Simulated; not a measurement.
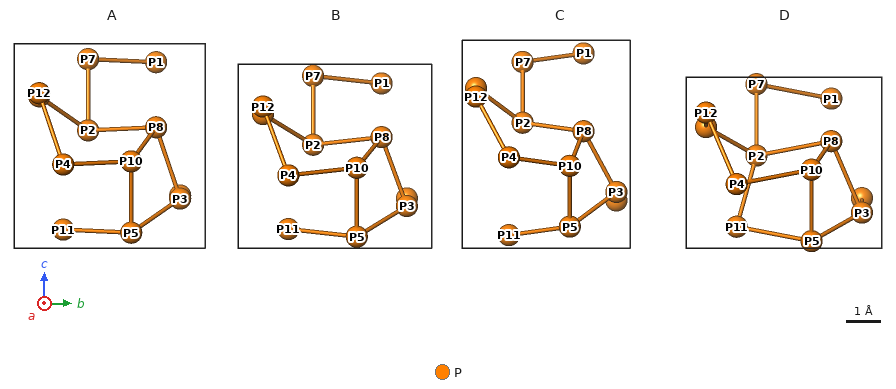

4 geometries from one relaxation of a crystal of P (a generated structure, set up in P6_522) (coarse preliminary run), in shuffled order. The picture is a ball-and-stick view of the cell of the calculation, seen along the a axis.

The calculation used DFT PBE, scalar-relativistic, plane waves, PAW. Settings: plane-wave cutoff 420 eV; k-point mesh 3 × 3 × 4; occupations gaussian; smearing width 0.1 eV; no spin polarisation; cell and atoms relaxed; force threshold 0.04 eV/Å; at most 70 steps.

### Put them in the order of the run, from the start to the converged end.

C, A, B, D. They are steps 0, 3, 6, 17, at +553 meV per atom, +67.9 meV per atom, +33.5 meV per atom relative to the last. The largest moves relative to the cell, 0.35 Å, are those of P atoms. The volume changes by +11.6 %, with a = b 5.787 → 6.737 Å (+16.4 %), c 6.204 → 5.107 Å (−17.7 %). Near-neighbour distances that change, for instance: P–P 3.455 → 2.429 Å, P–P 2.116 → 2.616 Å, P–P 2.890 → 3.271 Å, P–P 2.138 → 2.380 Å. Among the angles between lasting bonds that change: P–P–P 111.4° → 94.1°, P–P–P 122.1° → 136.0°, P–P–P 108.6° → 99.4°. The space group stays P6_522 (No. 179). After 13 accepted moves (17 points after the start) the energy has fallen by 553 meV per atom. Largest force component: 1.4 eV/Å at the start, 0.0069 eV/Å at the end. The pressure goes from 27.88 to 0.15 GPa. The line search rejected the trial steps at points 8, 11 of the run, counted from 0. At 2 points the geometry stayed and the basis and grid were re-selected for the new cell (energy shift of 9.2 meV per atom at most each time).

The PBE cell relaxation behind this (12 atoms in its input) took 2 min on one thread of Arm Neoverse V2, with a peak memory of 0.37 GiB. Launch command: `dft run input.yaml --threads 1 --pin off --max-ram 2560MiB --backend cpu --events-out ev --progress --plain --runs-dir out`. The host was shared, so the time is rough. The program was a development build.
